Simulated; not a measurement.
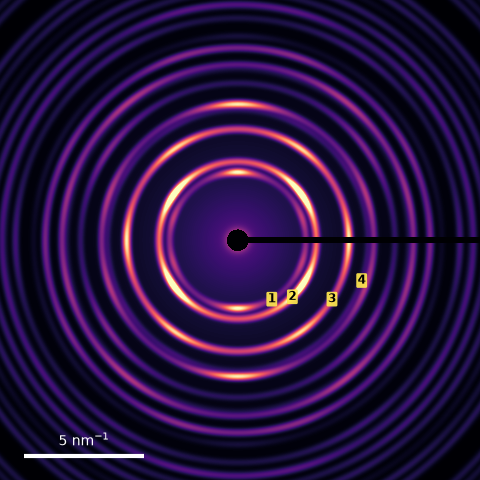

Simulated electron diffraction rings at 200 kV (λ = 0.0251 Å), scale in nm⁻¹ (radius = 1/d), for a sample with fibre texture (March–Dollase model, fibre axis vertical in the picture). Kinematic intensities with B = 0.5 Å² for all atoms, without multiple scattering; brightness goes as intensity to the power 0.5, clipped at the top. Reflections closer than the ring width show as one ring.

The sample is LaSe, space group Fm-3m, a = 6.110 Å, b = 6.110 Å, c = 6.110 Å, α = 90.00°, β = 90.00°, γ = 90.00°. It is based on the geometry relaxed with DFT, PAW plane waves, pbe; the starting structure was generated, so it need not be a known form of this composition.

**Index rings 1 to 4.**

```
ring     radius  d (Å)  hkl
   1  2.83 nm⁻¹   3.53  111
   2  3.27 nm⁻¹   3.05  200
   3  4.63 nm⁻¹   2.16  220
   4  5.43 nm⁻¹  1.842  311
```

**Which lattice planes lie preferentially normal to the fibre axis?**

The (1 1 1) planes: ring 1 is concentrated at the top and bottom of the pattern (March parameter 0.35).

The run behind this (2 atoms in its input) took 9.4 s on 2 threads of Intel Xeon Platinum 8375C (Ice Lake), with a peak memory of 0.44 GiB. Launch command: `dft run input.yaml --threads 2 --pin off --max-ram 2560MiB --backend cpu --events-out ev --progress --plain --runs-dir out`. The host was shared, and the program was a development build.
